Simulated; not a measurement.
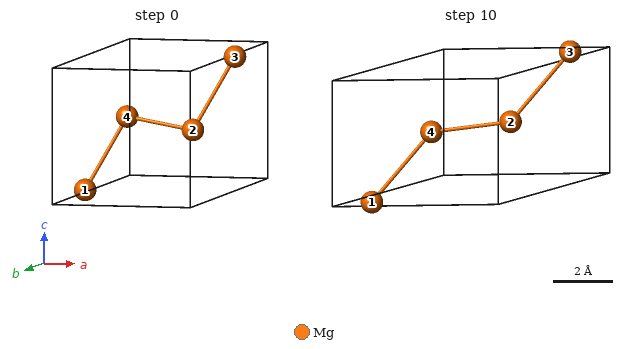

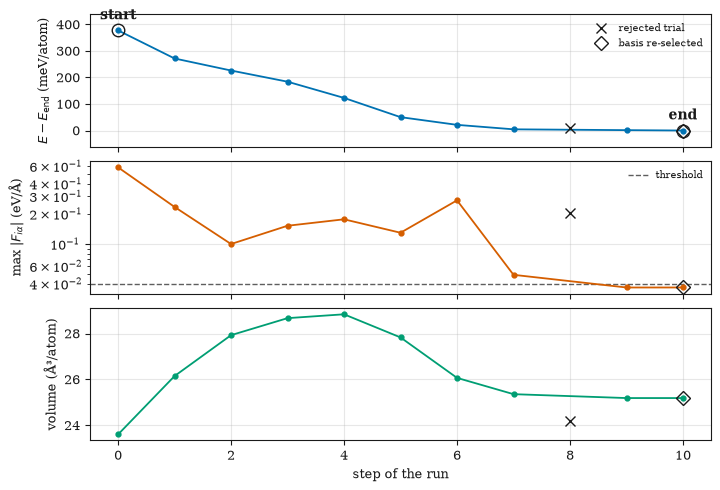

First and last geometry of a relaxation of a crystal of Mg (built on the alpha-gallium_64 type) (coarse preliminary run), with the history of the run. Style: ball-and-stick. Shown: the cell of the calculation, from a free direction.

Case: alpha-gallium type (Cmce, No. 64).

Level of theory: DFT r2SCAN, scalar-relativistic, plane waves, PAW.

The input:
```yaml
crystal:
  lattice:
    - [2.4047418809, -4.0755915337, 0.0]
    - [2.4047418809, 4.0755915337, 0.0]
    - [0.0, 0.0, 4.8158811952]
  atoms:
    - { symbol: Mg, position: [0.1525, 0.8475, 0.0785] }
    - { symbol: Mg, position: [0.6525, 0.3475, 0.4215] }
    - { symbol: Mg, position: [0.8475, 0.1525, 0.9215] }
    - { symbol: Mg, position: [0.3475, 0.6525, 0.5785] }
basis:
  ecutwfc: 500
kpoints:
  mp_grid: { grid: [4, 4, 4] }
hamiltonian:
  xc: r2scan
scf:
  occupations: { method: gaussian, width: 0.1 }
  lower_state_search: "off"
output:
  forces: true
  stress: true
  eigenvalues: true
relax:
  adjacent_minimum: "off"
  f_tol: 0.04
  max_steps: 70
  cell: { stress_tol: 0.4 }
```

Did the run converge, and what did it change?

It converged. Over 8 accepted moves (10 points after the start) the energy falls by 378 meV per atom. Largest force component: 0.58 eV/Å at the start, 0.037 eV/Å at the end. The pressure goes from 7.46 to 0.06 GPa. The line search rejected the trial step at point 8 of the run, counted from 0. The SCF was repeated once at an unchanged geometry on a basis and grid sized afresh for the cell, which shifted the energy by 1.4 meV per atom at most. The largest moves relative to the cell, 0.37 Å, are those of Mg1, Mg2, Mg3 and Mg4. Mg2 goes roughly along [0 1 3]. The volume changes by +6.7 %, with a = b 4.732 → 5.672 Å (+19.9 %), c 4.816 → 4.444 Å (−7.7 %), γ 118.9° → 135.2°. Near-neighbour distances that change, for instance: Mg1–Mg2 3.974 → 3.088 Å, Mg1–Mg3 2.599 → 2.993 Å, Mg1–Mg4 2.885 → 3.163 Å, Mg1–Mg2 (another image) 2.917 → 3.112 Å. The space group, which depends on the tolerance, stays Cmce (No. 64).

| step | E − E(0), meV/atom | largest force component, eV/Å | pressure, GPa | volume, Å³/atom | note |
| --- | --- | --- | --- | --- | --- |
| 0 | 0.00 | 0.5838 | 7.46 | 23.600 |  |
| 1 | -105.95 | 0.2346 | 3.25 | 26.145 |  |
| 2 | -151.42 | 0.0999 | 0.90 | 27.928 |  |
| 3 | -193.55 | 0.1521 | -0.38 | 28.670 |  |
| 4 | -254.73 | 0.1765 | -1.24 | 28.838 |  |
| 5 | -327.25 | 0.1296 | -1.54 | 27.830 |  |
| 6 | -356.32 | 0.2731 | -0.16 | 26.066 |  |
| 7 | -373.16 | 0.0492 | -0.20 | 25.356 |  |
| 8 | -367.12 | 0.2054 | 1.21 | 24.186 | rejected |
| 9 | -376.29 | 0.0367 | -0.01 | 25.187 |  |
| 10 | -377.68 | 0.0368 | 0.06 | 25.187 | same geometry, new basis |

Time and hardware: the r2SCAN cell relaxation behind this (4 atoms in its input) took 84 s (wall time) on one thread (processor not recorded). The program was a development build.
